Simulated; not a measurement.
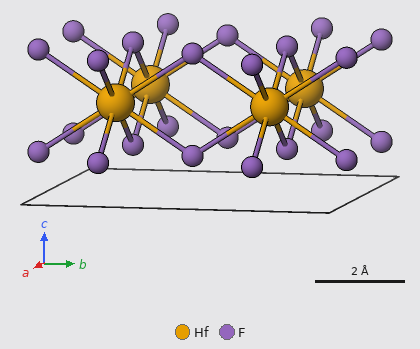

Normal modes of a free-standing layer of HfF$_{4}$ (a generated structure), space group P4/mmm (No. 123), at the zone centre. Style: ball-and-stick. Shown: the 2 × 2 repeat of the cell, outlined in the plane, without the vacuum, slightly off an axis.

The calculation used an electronic-structure code, DFT PBE, scalar-relativistic, plane waves, PAW.

Input file:
```yaml
crystal:
  lattice:
    - [3.5773809547, 0.0, 0.0]
    - [0.0, 3.5773809547, 0.0]
    - [0.0, 0.0, 28.50221224]
  atoms:
    - { symbol: Hf, position: [0.5, 0.5, 0.2982224653] }
    - { symbol: F, position: [0.5, 0.0, 0.3391552068] }
    - { symbol: F, position: [0.0, 0.5, 0.2572897238] }
    - { symbol: F, position: [0.5, 0.0, 0.2572897238] }
    - { symbol: F, position: [0.0, 0.5, 0.3391552068] }
  periodic: [true, true, false]
basis:
  ecutwfc: 420
kpoints:
  mp_grid: { grid: [6, 6, 1] }
hamiltonian:
  xc: pbe
scf:
  occupations: { method: fixed }
output:
  eigenvalues: true
phonons:
  method: dfpt
  eigenvectors: true
```

Launched with:
```bash
dft run input.yaml --threads 1 --pin off --max-ram 2048MiB --backend cpu --events-out ev --progress --plain --runs-dir out
```

Frequencies are those without the non-analytic (LO–TO) term.

Q: List the optical modes.

A: The calculation's cell holds 5 atoms, so there are 12 optical modes, in 8 levels. The optical modes span 2E_g + 2E_u + B₂u + A₂u + B₁g + A₁g. No level is unstable.

| level | symmetry | frequency (cm⁻¹) | activity |
| --- | --- | --- | --- |
| 1 | E_g | 123 | Raman-active |
| 2 | E_u | 153 | infrared-active |
| 3 | B₂u | 238 | silent |
| 4 | E_u | 381 | infrared-active |
| 5 | E_g | 412 | Raman-active |
| 6 | A₂u | 448 | infrared-active |
| 7 | B₁g | 457 | Raman-active |
| 8 | A₁g | 504 | Raman-active |

The displacement patterns (one member of each degenerate set), 6 of the levels:

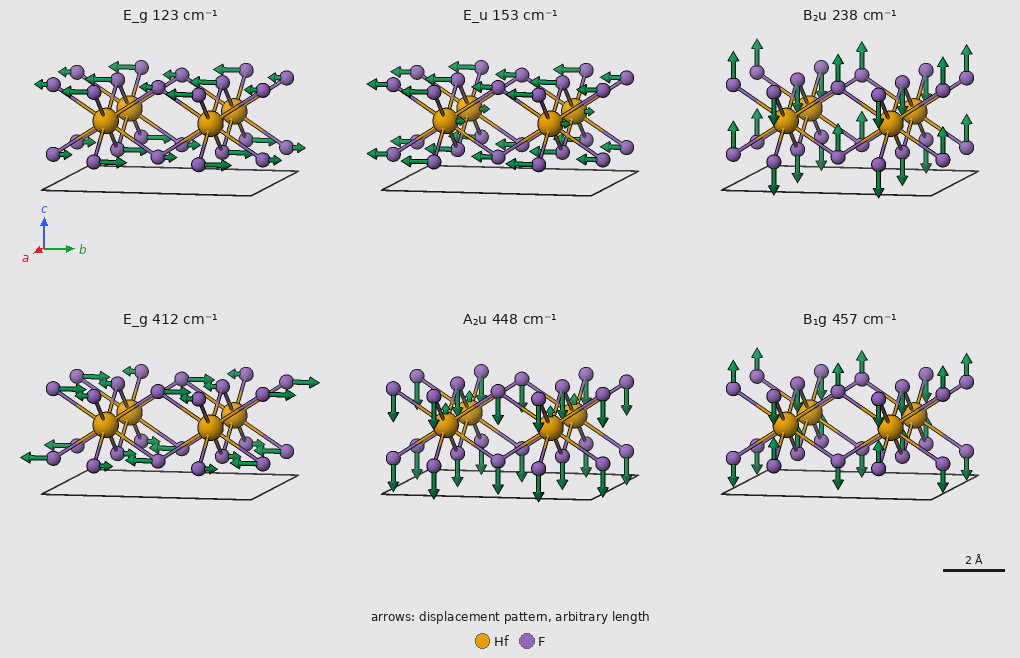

Timing: the PBE phonon run behind this took 3.8 min of wall time on one thread of Intel Xeon Platinum 8259CL (Skylake/Cascade Lake), with a peak memory of 1.1 GiB. The host was shared with other jobs. The program was a development build.
